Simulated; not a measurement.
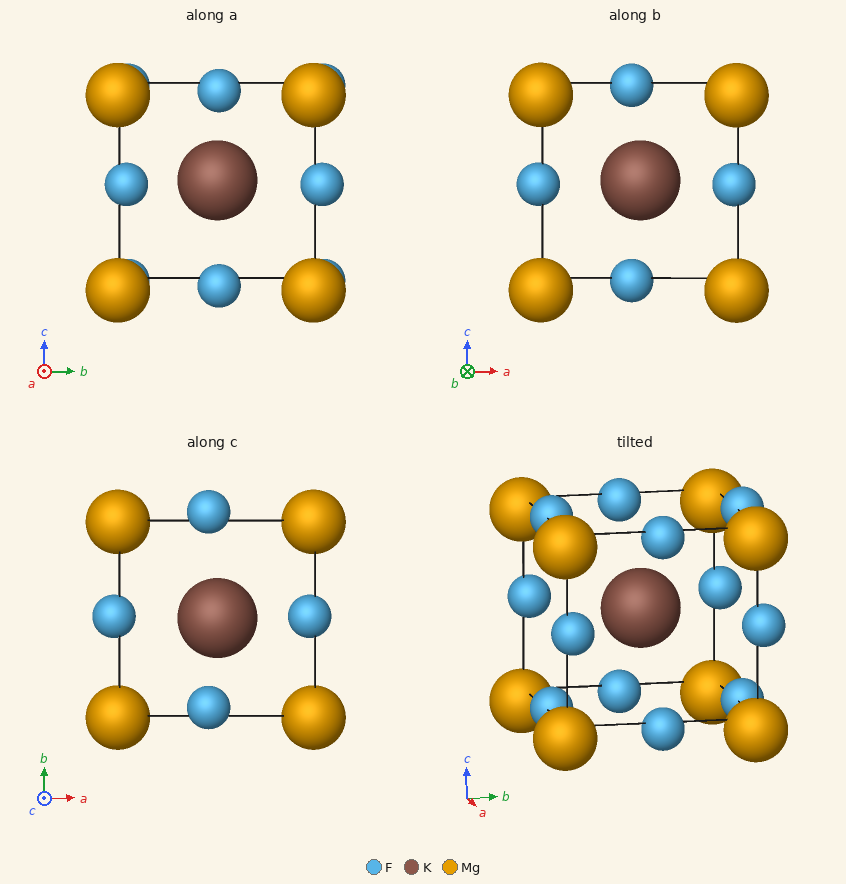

The figure gives a spheres-only picture of the atoms, viewed along the a axis, along the b axis, along the c axis and slightly off an axis. Lines trace the edges of the unit cell.

Lattice parameters: a = 3.9856 Å, b = 3.9862 Å, c = 3.9780 Å, α = 90.015°, β = 90.110°, γ = 89.996°.

> Give the structure in the form of a CIF in P1 with every atom of the cell, with free fractional coordinates to two decimals.

```cif
data_structure
_symmetry_space_group_name_H-M 'P 1'
_symmetry_Int_Tables_number 1
_cell_length_a 3.9856
_cell_length_b 3.9862
_cell_length_c 3.9780
_cell_angle_alpha 90.015
_cell_angle_beta 90.110
_cell_angle_gamma 89.996
_cell_volume 63.20
loop_
_atom_site_label
_atom_site_type_symbol
_atom_site_fract_x
_atom_site_fract_y
_atom_site_fract_z
_atom_site_occupancy
F1 F 0.98 0.04 0.48 1
F2 F 0.46 0.04 0.99 1
K1 K 0.50 0.50 0.50 1
Mg1 Mg 0.99 0.99 0.94 1
F3 F 0.97 0.51 0.96 1
```

The picture shows a generated cell, made by putting these elements into a known structure type (the compound may or may not exist in this form), with the atoms shaken; the geometry isn't optimised. An electronic-structure calculation with the program was run on it.

At this level of theory the cell isn't at rest (compressed, at 8 GPa and force components up to 1.8 eV/Å), so its distances can differ from those at equilibrium, the more so the softer the solid.

Time and hardware: the run behind this (5 atoms in its input) took 98 s of wall time on 2 threads (processor not recorded). The command was `dft run input.yaml --threads 2 --pin off --max-ram 2560MiB --backend cpu --events-out ev --progress --plain --runs-dir out`. The program was a development build.
